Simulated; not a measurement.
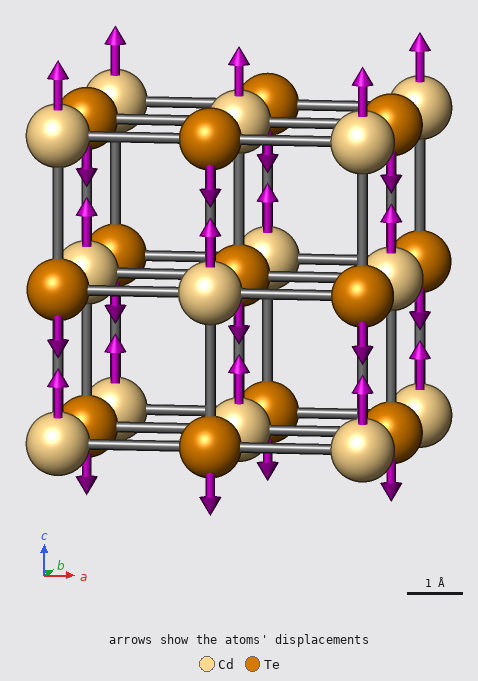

The lowest optical mode of crystalline CdTe (a generated structure) at a fixed volume, space group Fm-3m (No. 225), at the zone centre. The purple arrows are the displacements of the atoms (eigenvector over the root of the mass), of arbitrary overall length and sign. The picture is a ball-and-stick view of the conventional cell (4 times the calculation's cell), seen slightly off an axis. Lengths and directions refer to the drawn axes.

Computed with DFT LDA, scalar-relativistic, plane waves, PAW.

Input
```yaml
crystal:
  lattice:
    - [0.0, 2.8394, 2.8394]
    - [2.8394, 0.0, 2.8394]
    - [2.8394, 2.8394, 0.0]
  atoms:
    - { symbol: Cd, position: [0.0, 0.0, 0.0] }
    - { symbol: Te, position: [0.5, 0.5, 0.5] }
basis:
  ecutwfc: 420
kpoints:
  mp_grid: { grid: [12, 12, 12] }
hamiltonian:
  xc: lda
scf:
  occupations: { method: fermi_dirac, width: 0.15 }
output:
  eigenvalues: true
phonons:
  method: dfpt
  eigenvectors: true
```

Launched with:
```bash
dft run input.yaml --threads 1 --pin off --max-ram 1228MiB --backend cpu --events-out ev --progress --plain --runs-dir out
```

The frequencies depend somewhat on the k-mesh and the smearing.

Is this crystal at a minimum with respect to the drawn distortion?

Answer. Yes: this softest mode has a real frequency, and so have all others here. That speaks for this wave vector alone: the rest of the zone isn't judged here. This is the T₁u mode (triply degenerate; one member of the set is drawn) at 138 cm⁻¹, the only optical level, infrared-active by symmetry. The Cd sublattice moves against the Te sublattice, along c; it stretches short Cd–Te bonds (2.84 Å); the kinetic energy is shared as Cd 53 %, Te 47 %. In this calculation the crystal has no gap, so free carriers would screen its infrared response.

Timing: the LDA phonon run behind this took 90 s of wall time on one thread of Arm Neoverse N1, with a peak memory of 0.75 GiB. The host was shared with other jobs. The program was a development build.
